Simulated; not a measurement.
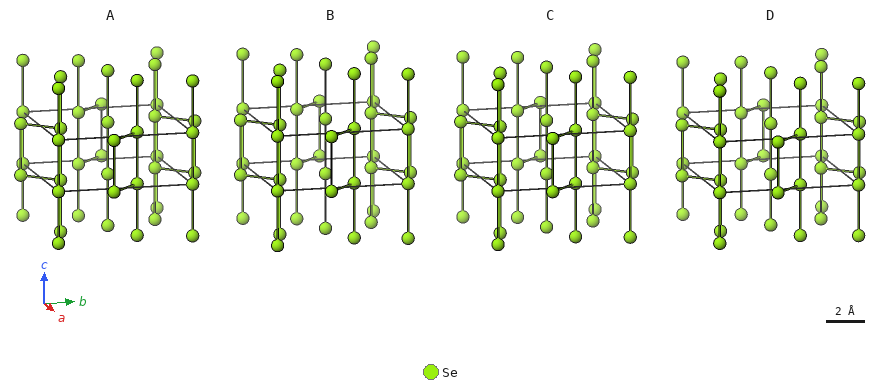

4 geometries from one relaxation of solid Se (a generated structure, set up in P4/mbm), in shuffled order. A ball-and-stick model of the cell of the calculation, seen slightly off an axis.

The calculation used DFT PBE, scalar-relativistic, plane waves, PAW. Set-up: plane-wave cutoff 420 eV; k-point mesh 6 × 6 × 12; occupations gaussian; smearing width 0.1 eV; no spin polarisation; cell and atoms relaxed; force threshold 0.01 eV/Å; at most 80 steps.

**Put them in the order of the run, from the start to the converged end.**

B, C, A, D. They are steps 0, 2, 3, 9, at +0.230 eV per cell of the calculation, +0.180 eV per cell of the calculation, +0.104 eV per cell of the calculation relative to the last. The energy falls by 0.230 eV per cell of the calculation in 6 accepted moves (9 points after the start). The largest force component goes from 0.0024 to 0.0056 eV/Å. Pressure: 0.27 GPa at the start and −0.01 GPa at the end. The line search rejected the trial steps at points 4, 6 of the run, counted from 0. At 1 point the geometry stayed and the basis and grid were re-selected for the new cell (energy shift of 0.2 meV per cell of the calculation at most each time). The largest moves relative to the cell, 0.10 Å, are those of Se atoms. Cell: a = b 7.185 → 7.641 Å (+6.3 %), c 2.975 → 2.759 Å (−7.3 %). Volume +4.9 %. Among the contacts that change: Se–Se 2.975 → 2.759 Å, Se–Se 2.413 → 2.361 Å. The space group stays P4/mbm (No. 127). The run took 8.2 min on 1 thread of Arm Neoverse V1, with other jobs on the host, peak memory 0.69 GiB.
